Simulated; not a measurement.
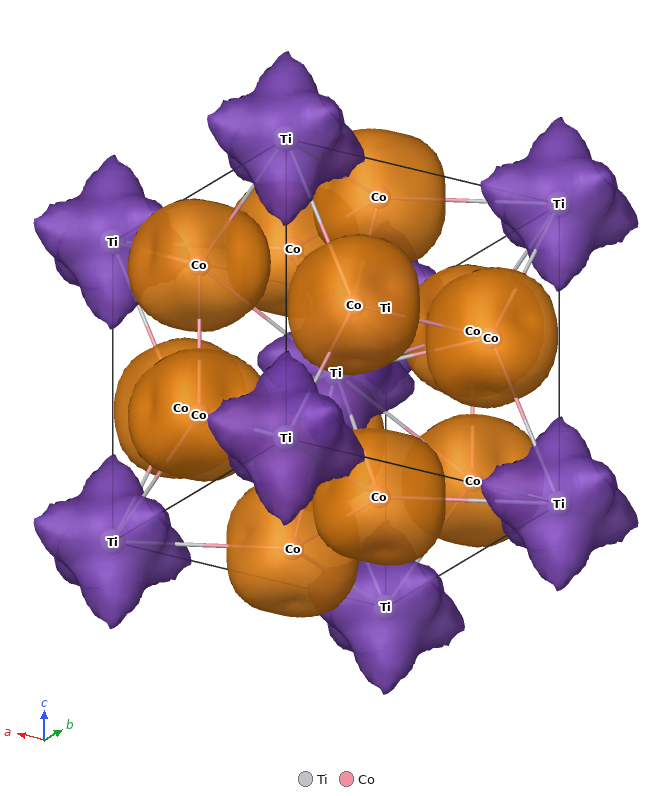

TiCo$_{3}$. Isosurfaces of the spin density (up minus down) at +0.04 (orange) and −0.04 e/Å³ (purple), seen at an oblique angle. Sticks mark near contacts.

Space group Pm-3n; started from the A15_223 prototype, which need not be the ambient phase; spin-polarised.

Method: DFT r2SCAN, scalar-relativistic, plane waves, PAW.

Where is the spin, and how is it ordered?

The largest spin moments sit on Co: +1.8 μB (×6) in one cell of 8 atoms, with smaller moments on other sites: Ti (up to −0.39 μB): parallel moments on the main sites in this solution. The cell of the calculation (8 atoms) carries 9.4 μB of net spin moment.

Cost: a run of the r2SCAN cell relaxation behind this (8 atoms in its input) took 16 min (wall time) on one thread of Arm Neoverse N1, with a peak memory of 0.98 GiB. The host was shared with other jobs. The program was a development build.
